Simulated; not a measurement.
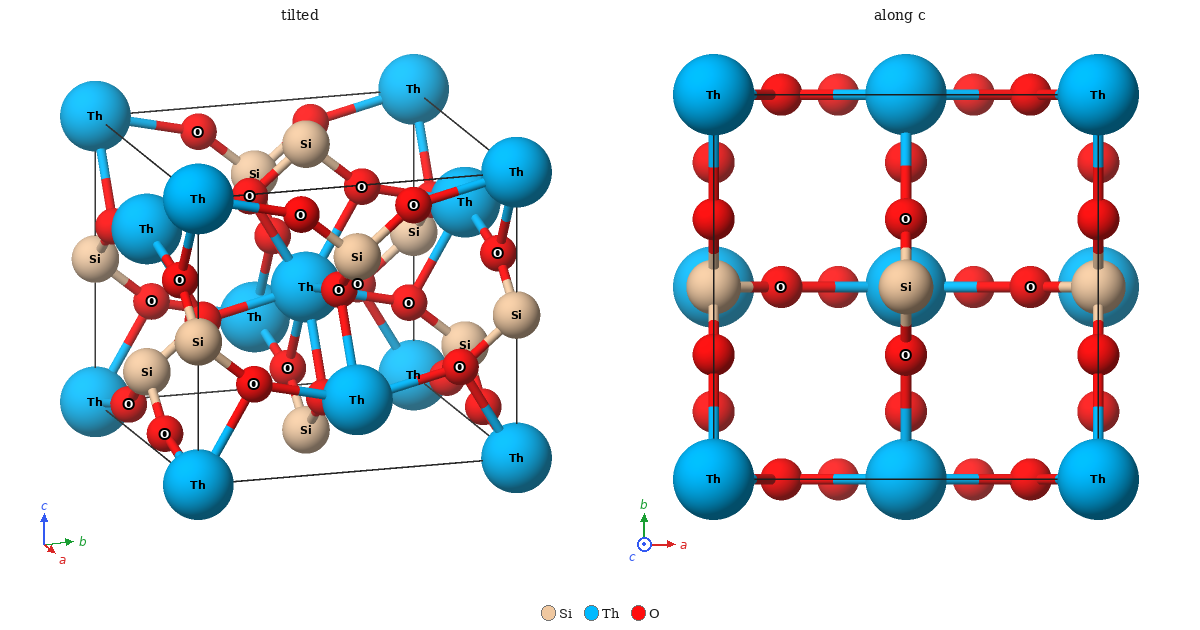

Drawn in the ball-and-stick manner and seen slightly off an axis and along the c axis. Thin lines show the conventional unit cell, with boundary atoms drawn in all their periodic places. Cell: a = 7.15 Å, b = 7.15 Å, c = 6.33 Å, α = 90.00°, β = 90.00°, γ = 90.00°.

The cell started as a generated cell, made by putting these elements into a known structure type (the compound may or may not exist in this form). The final geometry of a relaxation with the program, DFT, PAW plane waves, r2SCAN is shown.

**Explain the picture.**

It has the composition ThSiO4. Space group: I4_1/amd (No. 141). Lattice: body-centred tetragonal. Counting shared atoms by their share gives 4 Th, 4 Si, 16 O, or 24 atoms. Each Si atom is coordinated by four O in a distorted tetrahedral arrangement at about 1.6 Å. Each Th atom is coordinated by eight O at about 2.4 to 2.5 Å. The O atoms are each bonded to two Th and one Si (about 2.4 to 2.5 Å to Th, 1.6 Å to Si). The bonds build a three-dimensional framework.

Calculation details: DFT, PAW plane waves, r2SCAN; 500 eV cutoff, k-points about 0.33 Å⁻¹ apart, Methfessel-Paxton smearing of 0.11 eV, no spin polarisation.

**What is the electronic character?**

An insulator at this level, with a gap of 5.62 eV on the k-mesh.

**State the Bader charges by element.**

Th +2.89 e; Si +3.31 e; O -1.55 e.

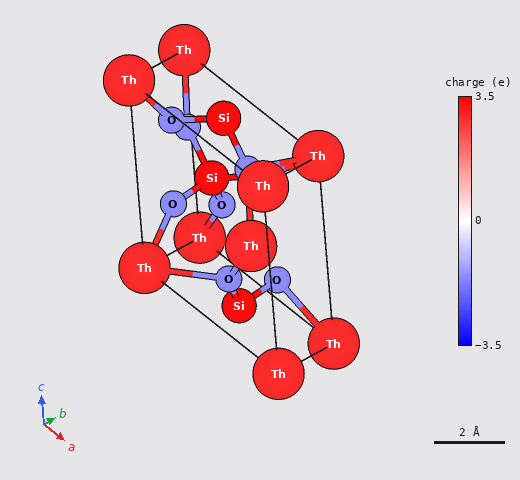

The atoms coloured by those charges. The run's cell of 12 atoms is drawn, so axes and origin can differ from the first picture.

**Does the calculation find this structure at rest?**

Yes. All forces vanish to within 0.01 eV/Å. The pressure is 0.0 GPa, close to zero.

Timing: the run behind this (12 atoms in its input) took 2.3 min (wall time) on 2 threads of Intel Xeon Platinum 8259CL (Skylake/Cascade Lake), with a peak memory of 1 GiB. Command: `dft run input.yaml --threads 2 --pin off --max-ram 2560MiB --backend cpu --events-out ev --progress --plain --runs-dir out`. The host was shared, and the program was a development build.
